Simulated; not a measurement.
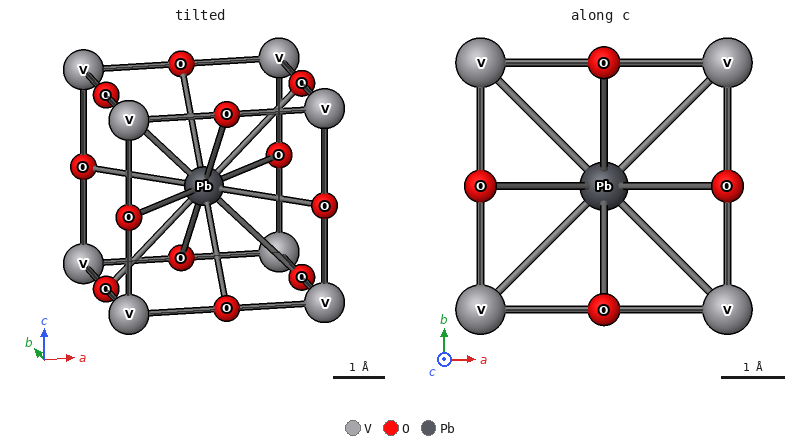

We look at a ball-and-stick model of the crystal slightly off an axis and along the c axis. The box is the conventional unit cell; atoms on or close to its faces, edges and corners are drawn wherever they repeat. Cell: a = 3.94 Å, b = 3.94 Å, c = 3.94 Å, α = 90.00°, β = 90.00°, γ = 90.00°.

The structure is a generated cell, made by putting these elements into a known structure type (the compound may or may not exist in this form); no relaxation was done. A calculation with the program used it as input.

**Explain the picture.**

Formula: VPbO3. The symmetry is that of Pm-3m (No. 221), on a primitive cubic lattice. Prototype: cubic perovskite. The cell comprises 1 formula unit: 1 V, 1 Pb, 3 O. V is surrounded by six O in an octahedral arrangement at about 2.0 Å. The O atoms are each bonded to four Pb and two V in a distorted octahedral arrangement (about 2.8 Å to Pb, 2.0 Å to V). Pb bonds to twelve O in a cuboctahedral arrangement at about 2.8 Å. The bonds build a three-dimensional framework.

Calculation details: DFT, PAW plane waves, PBE; an energy cutoff of 420 eV, k-points about 0.28 Å⁻¹ apart, Fermi-Dirac smearing of 0.1 eV, collinear spins.

**Which atoms carry magnetic moments in this run, and how do they order?**

The state reached is ferromagnetic. Sizes: V 0.6 μB; net moment 1.6 μB in the run's cell of 10 atoms.

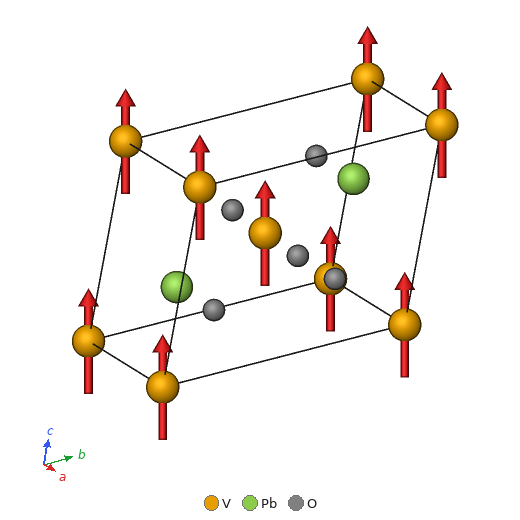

Site moments above 0.25 μB as arrows, small induced ones on non-metal atoms left out (red along the largest or up, blue against, purple across). The run's cell of 10 atoms is drawn, so axes and origin can differ from the first picture.

**What does the calculation say: metal or gapped?**

A metal: bands cross the Fermi level.

**Predict the Bader charges.**

V +2.07 e; Pb +1.42 e; O -1.16 e.

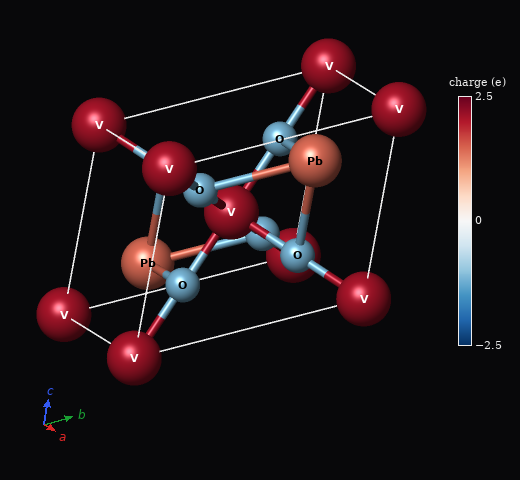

The atoms coloured by those charges. The run's cell of 10 atoms is drawn, so axes and origin can differ from the first picture.

**Is this the optimised geometry for these settings?**

No. All forces vanish to within 0.01 eV/Å. The pressure is -5.3 GPa, so the cell would contract.

Timing: the run behind this (10 atoms in its input) took 2.2 min of wall time on 2 threads (processor not recorded). Launch command: `dft run input.yaml --threads 2 --pin off --max-ram 5120MiB --backend cpu --events-out ev --progress --plain --runs-dir out`. The program was a development build.
